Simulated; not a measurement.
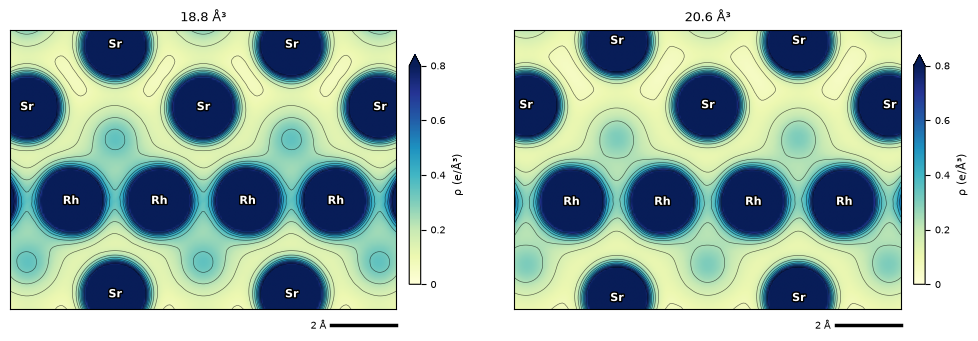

SrRh₂. The valence electron density of cells scaled evenly to different volumes (given per atom above each panel), on the (011̄) plane of each (indices in the axes of the cell below), at one length scale and on one colour scale.

A structure from a database of computed crystals, not necessarily the ambient phase; a generated structure, not necessarily the stable one; computed without spin polarisation.

These are results of an electronic-structure code, DFT PBE, scalar-relativistic, plane waves, PAW, not measurements.

Core electrons are frozen (PAW), and the valence fields are smoothed inside the atomic spheres.

The largest cell:

```
Sr Rh
1.0
     0.00000    3.95181    3.95181
     3.95181    0.00000    3.95181
     3.95181    3.95181    0.00000
Sr Rh
2 4
Direct
  0.75000 0.75000 0.75000
  0.50000 0.50000 0.50000
  0.12500 0.62500 0.12500
  0.12500 0.12500 0.62500
  0.62500 0.12500 0.12500
  0.12500 0.12500 0.12500
```

| volume (Å³/atom) | Rh–Rh contact in the plane (Å) | ρ at its midpoint (e/Å³) | pressure (GPa) | 
| --- | --- | --- | --- |
| 18.82 | 2.713 | 0.349 | 3.5 | 
| 19.41 | 2.741 | ? | ? | 
| 20.57 | 2.794 | 0.300 | −5.4 | 

> Estimate the missing row, and compare with the calculation.

Over the known rows ln ρ falls by 1.87 per Å of Rh–Rh distance (the line through the two), which gives 0.331 e/Å³ at 2.741 Å; the calculation gives 0.331 e/Å³. For the pressure, a straight line in volume between the neighbouring rows gives 0.5 GPa; the calculation gives 0.0, lower because pressure rises ever faster on compression.

Timing: 3 timed runs behind this (PBE single point; inputs of 6 atoms) needed 10 to 60 s of wall time each, on one thread of Intel Xeon at 2.7 GHz. Launch command: `dft run input.yaml --threads 1 --pin off --max-ram 2560MiB --backend cpu --events-out ev --progress --plain --runs-dir out`. The hosts were shared with other jobs. The program was a development build.
